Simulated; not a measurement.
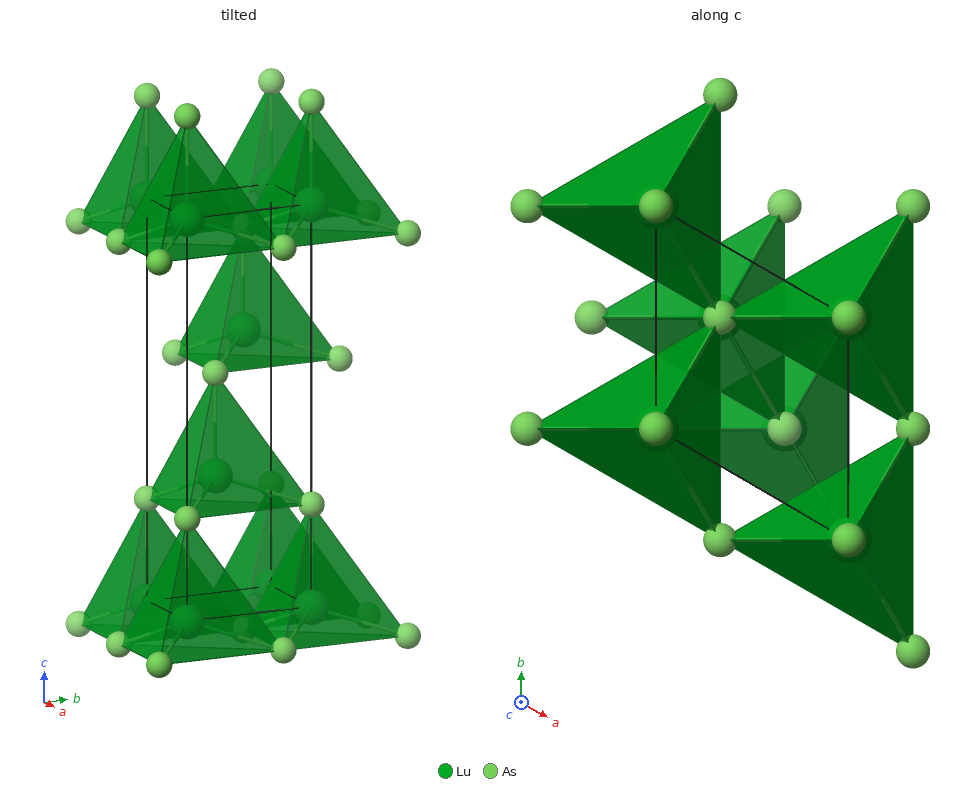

A polyhedral rendering, viewed slightly off an axis and along the c axis. The conventional unit cell is drawn as a box. Some atoms of the next cells are drawn as well.

LuAs, space group R3m (No. 160), a = 4.462 Å, b = 4.462 Å, c = 10.556 Å, α = 90.00°, β = 90.00°, γ = 120.00°. The starting point was a structure type filled with these elements by a generator (whether the compound takes this form wasn't checked). The cell was then strained or its atoms displaced on purpose. It was the input of a calculation with the program.

This one geometry was computed with an electronic-structure code (DFT, plane waves, PAW) at three levels of theory: HSE06, r2SCAN and PBE. It was relaxed with r2SCAN and then strained.

**How does the band gap change with the level of theory?**

PBE: a gap of 1.54 eV, direct; r2SCAN: a gap of 1.87 eV, direct; HSE06: a gap of 2.25 eV, direct.

**Collect the results in a table.**

| level | cutoff (eV) | k-mesh of the run's cell | gap (eV) | pressure (GPa) |
| --- | --- | --- | --- | --- |
| HSE06 | 420 | 6×6×6 | 2.25 | 3.2 |
| r2SCAN | 500 | 8×8×8 | 1.87 | 2.0 |
| PBE | 420 | 8×8×8 | 1.54 | 3.0 |

Gaps are taken on the k-mesh, the band path or extra points of each run.

Wall times with 2 atoms in the input: PBE single point, 3.9 s; r2SCAN single point, 9.3 s; HSE06 single point, 75 s. They ran on 4 threads (processor not recorded). This isn't a like-for-like benchmark. The program was a development build.
